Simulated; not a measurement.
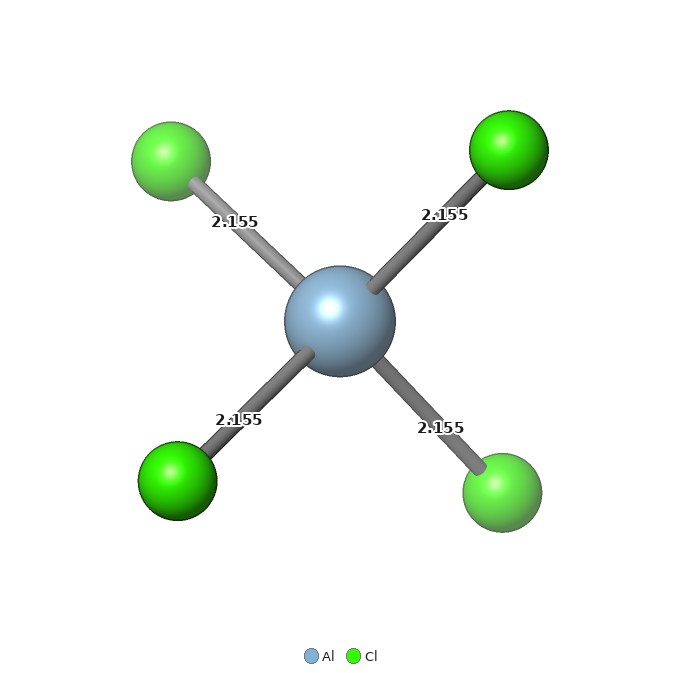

The surroundings of site Al1 (at 0.250, 0.250, 0.750) in LiAlCl$_{4}$ (F-43m, No. 216), with bond lengths in Å.

The cell is taken from coordinates from a relaxation with DFT PBE, scalar-relativistic, plane waves, PAW; the starting structure was generated, so it need not be a known form of this composition.

```yaml
crystal:
  lattice:
    - [10.51460, 0.00000, 0.00000]
    - [0.00000, 10.51460, 0.00000]
    - [0.00000, 0.00000, 10.51460]
  atoms:
    - { symbol: Li, position: [0.00000, 0.00000, 0.00000] }
    - { symbol: Al, position: [0.25000, 0.25000, 0.75000] }
    - { symbol: Cl, position: [0.13169, 0.36831, 0.63169] }
    - { symbol: Cl, position: [0.36831, 0.36831, 0.86831] }
    - { symbol: Cl, position: [0.36831, 0.13169, 0.63169] }
    - { symbol: Cl, position: [0.13169, 0.13169, 0.86831] }
    - { symbol: Li, position: [0.00000, 0.50000, 0.50000] }
    - { symbol: Al, position: [0.25000, 0.75000, 0.25000] }
    - { symbol: Cl, position: [0.13169, 0.86831, 0.13169] }
    - { symbol: Cl, position: [0.36831, 0.86831, 0.36831] }
    - { symbol: Cl, position: [0.36831, 0.63169, 0.13169] }
    - { symbol: Cl, position: [0.13169, 0.63169, 0.36831] }
    - { symbol: Li, position: [0.50000, 0.00000, 0.50000] }
    - { symbol: Al, position: [0.75000, 0.25000, 0.25000] }
    - { symbol: Cl, position: [0.63169, 0.36831, 0.13169] }
    - { symbol: Cl, position: [0.86831, 0.36831, 0.36831] }
    - { symbol: Cl, position: [0.86831, 0.13169, 0.13169] }
    - { symbol: Cl, position: [0.63169, 0.13169, 0.36831] }
    - { symbol: Li, position: [0.50000, 0.50000, 0.00000] }
    - { symbol: Al, position: [0.75000, 0.75000, 0.75000] }
    - { symbol: Cl, position: [0.63169, 0.86831, 0.63169] }
    - { symbol: Cl, position: [0.86831, 0.86831, 0.86831] }
    - { symbol: Cl, position: [0.86831, 0.63169, 0.63169] }
    - { symbol: Cl, position: [0.63169, 0.63169, 0.86831] }
```

Bond valence s = exp((R0 − d)/b), R0 fitted to published crystal structures with b = 0.37 Å; R0 in Å: Al3+–Cl 2.030.

Question: Calculate the bond-valence sum of Al1 from the bonds drawn.

Answer: 4 × 0.713 = 2.85 v.u., against a formal valence of 3: underbonded (bonds long for this ion) by 0.15.

Further R0 (Å): Li+–Cl 1.904.

Question: And over the whole structure?

Answer:
```
site              x, y, z  formal valence  bond-valence sum  difference
 Li1  0.000, 0.000, 0.000              +1              1.05        0.05
 Al1  0.250, 0.250, 0.750              +3              2.86       -0.14
 Cl1  0.132, 0.368, 0.632              −1              0.98       -0.02
```

These sums include all anions within 5 Å. The global instability index (root mean square of the differences over all atoms) is 0.07 v.u.: little strain. Cells relaxed with PBE tend to have slightly long bonds, which would lower such sums; a cell held at other lengths needn't follow.

The PBE cell relaxation behind this (6 atoms in its input) took 22 s on one thread of Arm Neoverse V1, with a peak memory of 0.42 GiB. Command: `dft run input.yaml --threads 1 --pin off --max-ram 2048MiB --backend cpu --events-out ev --progress --plain --runs-dir out`. The host was shared, and the program was a development build.
